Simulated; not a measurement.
```yaml
crystal:
  lattice:
    - [6.07489, 0.00000, 0.00000]
    - [0.00000, 0.00000, -6.07489]
    - [0.00000, 6.07489, 0.00000]
  atoms:
    - { symbol: Pt, position: [0.50000, 0.50000, 0.00000] }
    - { symbol: Pt, position: [0.00000, 0.50000, 0.50000] }
    - { symbol: Pt, position: [0.00000, 0.00000, 0.00000] }
    - { symbol: Pt, position: [0.50000, 0.00000, 0.50000] }
    - { symbol: Se, position: [0.25000, 0.75000, 0.25000] }
    - { symbol: Se, position: [0.75000, 0.75000, 0.75000] }
    - { symbol: Se, position: [0.75000, 0.25000, 0.25000] }
    - { symbol: Se, position: [0.25000, 0.25000, 0.75000] }
```

Space group F-43m; a generated structure, not necessarily the stable one; built by placing these elements on a known structure type; computed pressure about −13 GPa in this cell.

These are results of Kohn-Sham DFT of a periodic cell, r2SCAN, spin-orbit coupling, built-in PAW, not measurements.

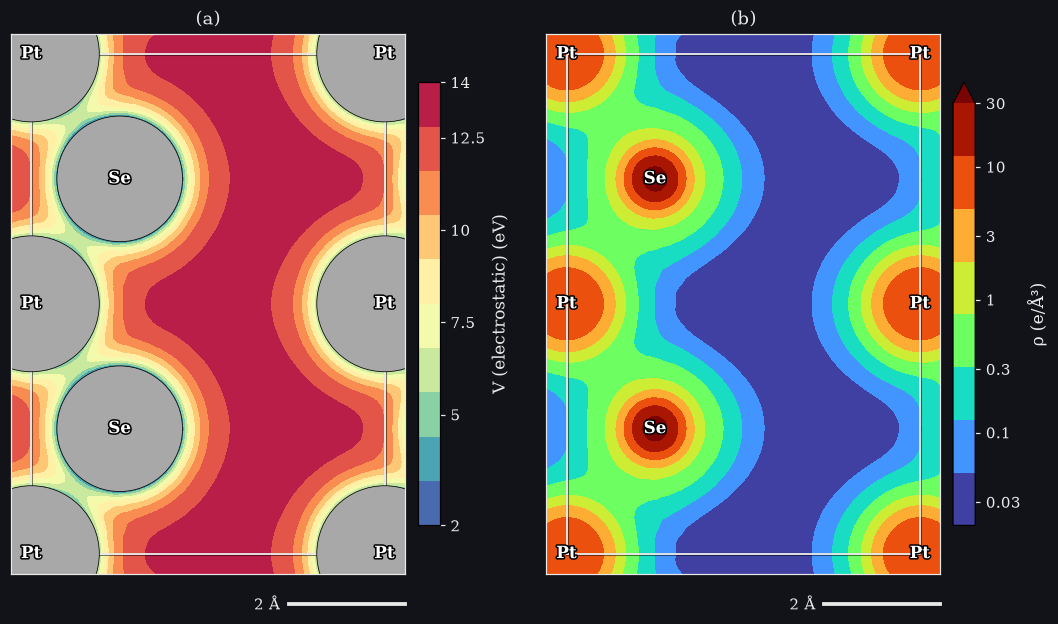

PtSe. (a) electrostatic potential energy of an electron; (b) valence electron density on the (011) plane of the conventional cell. Grey discs cover the atomic cores in the potential map.

### Interpret the plot.

Atoms in the plane: Pt and Se.
Pt–Se (2.63 Å): ρ at the midpoint is about 0.45 e/Å³.
Between the atoms the lowest density in this plane is 0.009 e/Å³.
Outside the cores the potential energy rises away from the atoms and is highest about 2.6 Å from the nearest atoms; its zero is arbitrary.

### Does the calculation make it a metal, or give it a gap?

It has no gap at the Fermi level in this calculation; for some compounds with open d or f shells that is a failure of the functional, or of the magnetic order tried, and not a property.

Timing: the r2SCAN band structure with spin-orbit coupling behind this (2 atoms in its input) took 52 s of wall time on 2 threads of Arm Neoverse V1, with a peak memory of 0.82 GiB. The command was `dft run input.yaml --threads 2 --pin off --max-ram 5632MiB --backend cpu --events-out ev --progress --plain --runs-dir out`. The host was shared, so the time is rough. The program was a development build.
